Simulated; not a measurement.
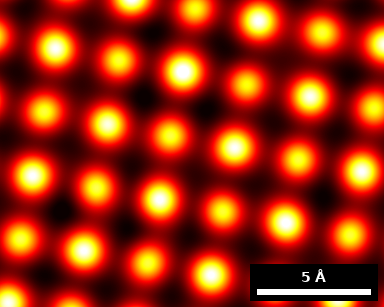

Integrated-DPC-like image of PaI3 (Fm-3m, No. 225). Simulated as the projected potential of neutral atoms (B = 0.3 Å²) blurred by a 1.30 Å probe, the thin-sample limit of integrated differential phase contrast. The speckle of an amorphous layer was added. Atomic positions: the geometry given to an electronic-structure calculation, possibly off equilibrium; the starting structure was generated, so it need not be a known form of this composition.

```
Pa I
1.0
     8.10043    0.00000    0.00000
     0.00000    8.10043    0.00000
     0.00000    0.00000    8.10043
Pa I
4 12
Cartesian
  0.0000 0.0000 0.0000
  0.0000 4.0502 4.0502
  4.0502 0.0000 4.0502
  4.0502 4.0502 0.0000
  4.0502 0.0000 0.0000
  2.0251 6.0753 6.0753
  2.0251 2.0251 6.0753
  4.0502 4.0502 4.0502
  2.0251 2.0251 2.0251
  2.0251 6.0753 2.0251
  0.0000 0.0000 4.0502
  6.0753 6.0753 2.0251
  6.0753 2.0251 2.0251
  0.0000 4.0502 0.0000
  6.0753 2.0251 6.0753
  6.0753 6.0753 6.0753
```

Which beam direction gives this image, [110], [211], [001] or [221]? (Directions equivalent by symmetry count as one.)

[001]. The projected cells are 4.96 × 4.96 Å, 109° for [110]; 2.86 × 4.68 Å, 90° for [211]; 4.05 × 4.05 Å, 90° for [001]; 1.91 × 3.02 Å, 108° for [221], and the image repeats as the [001] one does.

Time and hardware: the run behind this (4 atoms in its input, 3 SCF iterations) needed 57 s of wall time on 2 threads (processor not recorded). The program was a development build.
